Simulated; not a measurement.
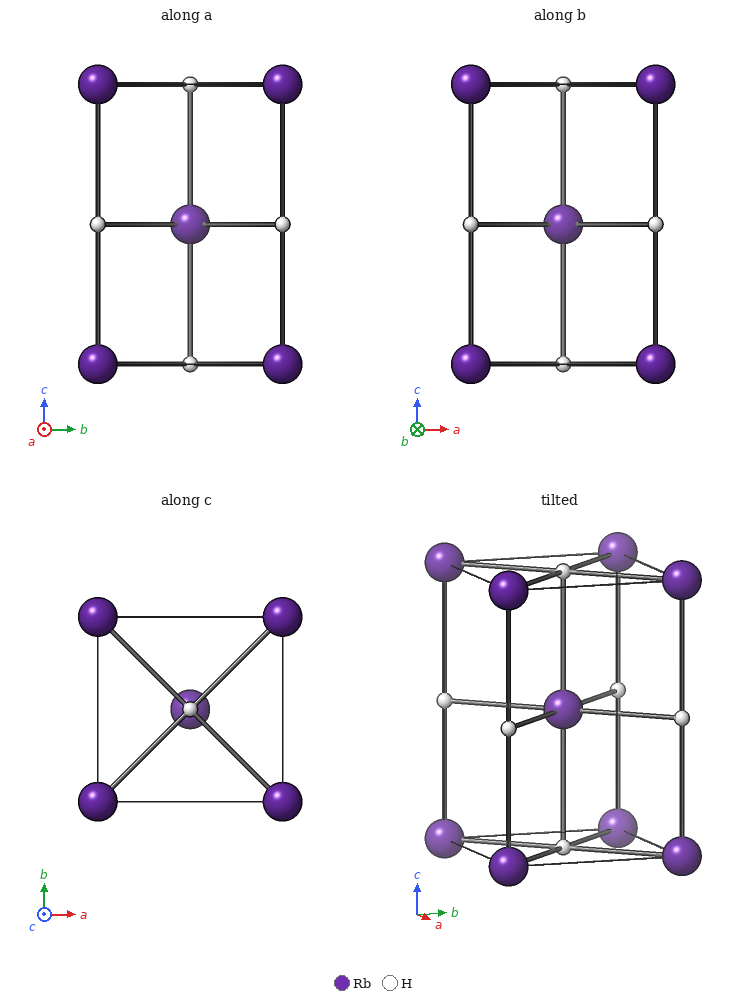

Structure drawing (ball-and-stick), viewed along the a axis, along the b axis, along the c axis and slightly off an axis. Atoms at the boundary of the conventional unit cell (the box) are drawn once for each face, edge or corner they touch.

Lattice parameters: a = 4.027 Å, b = 4.027 Å, c = 6.098 Å, α = 90.00°, β = 90.00°, γ = 90.00°.

Q: Express the structure as a table of Wyckoff sites.

A: Space group I4/mmm (No. 139).
| atom | site | x | y | z |
| --- | --- | --- | --- | --- |
| Rb | 2a | 0.0000 | 0.0000 | 0.0000 |
| H | 2b | 0.5000 | 0.5000 | 0.0000 |

The structure was taken from a structure type filled with these elements by a generator (whether the compound takes this form wasn't checked). The cell was then strained or its atoms displaced on purpose. It was run through an electronic-structure code as a DFT input.

Time and hardware: the r2SCAN single point behind this (2 atoms in its input) took 4.3 s of wall time on 4 threads (processor not recorded). The program was a development build.
